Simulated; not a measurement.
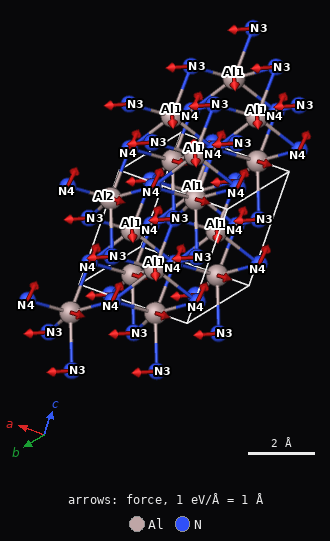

Starting geometry of crystalline AlN (a generated structure, set up in Cc) (coarse preliminary run) with the computed forces as red arrows. The picture is a ball-and-stick view of the conventional cell (2 times the calculation's cell), repeated 1 × 2 × 2 with one cell outlined, seen from a free direction. Lengths and directions refer to the drawn axes.

Level of theory: DFT PBE, scalar-relativistic, plane waves, PAW. Settings: plane-wave cutoff 420 eV; k-point mesh 8 × 8 × 4; occupations gaussian; smearing width 0.1 eV; no spin polarisation; cell and atoms relaxed; force threshold 0.04 eV/Å; at most 70 steps.

**Is this structure relaxed? If not, where do the atoms go?**

It isn't relaxed: the largest force vector, on N atoms, is 0.97 eV/Å. The atoms end up moving mostly along the starting forces (cosine between the two patterns 0.94). The energy falls by 705 meV per atom in 7 accepted moves (9 points after the start). Largest force component: 0.89 eV/Å at the start, 0.00016 eV/Å at the end. The pressure goes from 73.18 to 0.01 GPa. The SCF was repeated twice at an unchanged geometry on a basis and grid sized afresh for the cell, which shifted the energy by 26.4 meV per atom at most. The largest moves relative to the cell, 0.29 Å, are those of Al1, Al2, N3 and N4. Al2 goes roughly along [−1 −3 −1]. By element the largest moves are Al 0.29 Å, N 0.29 Å. Cell: a 4.186 → 4.985 Å (+19.1 %), b 3.115 → 2.879 Å (−7.6 %), c 4.741 → 4.985 Å (+5.1 %), β 109.2° → 109.5°. Volume +15.5 %. Near-neighbour distances that change, for instance: Al1–N4 2.602 → 2.035 Å, Al1–N3 1.871 → 2.035 Å, Al1–N4 (another image) 1.875 → 2.035 Å. New near contacts form: Al1–N4 (2.60 → 2.04 Å), Al2–N3 (2.60 → 2.04 Å). Bond angles that change, for instance: N3–Al2–N4 114.5° → 90.0°, Al1–N4–Al2 114.5° → 90.0°, N3–Al2–N4 156.7° → 180.0°. The space group (tolerance 0.01 Å) goes from Cc (No. 9) to Fm-3m (No. 225).

The PBE cell relaxation behind this (4 atoms in its input) needed 1.7 min of wall time on one thread of Intel Xeon at 2.5 GHz (Skylake/Cascade Lake), with a peak memory of 0.35 GiB. Launch command: `dft run input.yaml --threads 1 --pin off --max-ram 2560MiB --backend cpu --events-out ev --progress --plain --runs-dir out`. The host was shared, so the time is rough. The program was a development build.
